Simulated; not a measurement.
TiCo

```cif
data_structure
_symmetry_space_group_name_H-M 'P 1'
_symmetry_Int_Tables_number 1
_cell_length_a 2.8491
_cell_length_b 2.8491
_cell_length_c 23.2079
_cell_angle_alpha 90.000
_cell_angle_beta 90.000
_cell_angle_gamma 120.000
_cell_volume 163.15
loop_
_atom_site_label
_atom_site_type_symbol
_atom_site_fract_x
_atom_site_fract_y
_atom_site_fract_z
_atom_site_occupancy
Co1 Co 0.00000 0.00000 0.00000 1
Co2 Co 0.66667 0.33333 0.33333 1
Co3 Co 0.33333 0.66667 0.66667 1
Ti1 Ti 0.00000 0.00000 0.25000 1
Ti2 Ti 0.66667 0.33333 0.58333 1
Ti3 Ti 0.33333 0.66667 0.91667 1
Co4 Co 0.33333 0.66667 0.16667 1
Co5 Co 0.00000 0.00000 0.50000 1
Co6 Co 0.66667 0.33333 0.83333 1
Ti4 Ti 0.66667 0.33333 0.08333 1
Ti5 Ti 0.33333 0.66667 0.41667 1
Ti6 Ti 0.00000 0.00000 0.75000 1
```

Space group R-3m; started from the CuPt (L1_1) prototype, which need not be the ambient phase; spin-polarised.

Theory: DFT r2SCAN, scalar-relativistic, plane waves, PAW.

Core electrons are frozen (PAW), and the valence fields are smoothed inside the atomic spheres.

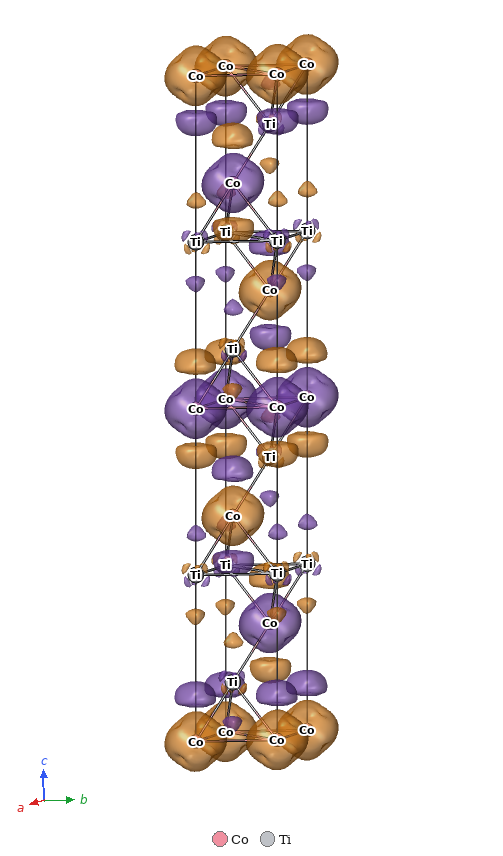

Figure 1. Isosurfaces of the spin density at +0.015 (orange) and −0.015 e/Å³ (purple), seen at an oblique angle. Sticks mark near contacts.

Question: Where is the spin, and how is it ordered?

Answer: The largest spin moments sit on Co: +1.2 μB (×3) and −1.2 μB (×3) in one cell of 12 atoms: antiferromagnetic in this solution, which needn't be the ground state, with nearest magnetic neighbours parallel and the sign changing further off. The cell of the calculation (4 atoms) carries 0.0 μB of net spin moment.

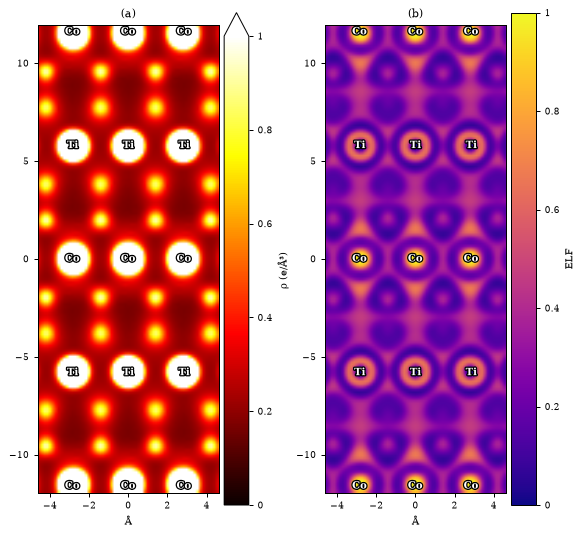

Figure 2. (a) valence electron density; (b) electron localisation function on the (010) plane of the conventional cell.

Question: What does the map show?

Answer: The plane passes through Co and Ti nuclei.
Atoms just off the plane (Co, 0.8 Å away and Ti, 0.8 Å away) can leave unmarked features too.
Co–Co (2.85 Å): ρ at the midpoint is about 0.23 e/Å³; the ELF is about 0.35 at the midpoint.
Ti–Ti (2.85 Å): the density is about 0.21 e/Å³ at the midpoint; the ELF is about 0.25 at the midpoint (no shared electron pair shows on this line).
Between the atoms the lowest density in this plane is 0.17 e/Å³.
The features right at Co and Ti lie inside the PAW spheres, where the map follows smoothed inner orbitals and isn't to be read closely.

Question: Does the calculation give a band gap?

Answer: It is metallic or semimetallic at this level of theory: no gap opens.

Time and hardware: the r2SCAN single point behind this (4 atoms in its input) took 1.7 min of wall time on one thread of Intel Xeon 6975P-C (Granite Rapids), with a peak memory of 1.2 GiB. The command was `dft run input.yaml --threads 1 --pin off --max-ram 2560MiB --backend cpu --events-out ev --progress --plain --runs-dir out`. The host was shared, so the time is rough. The program was a development build.
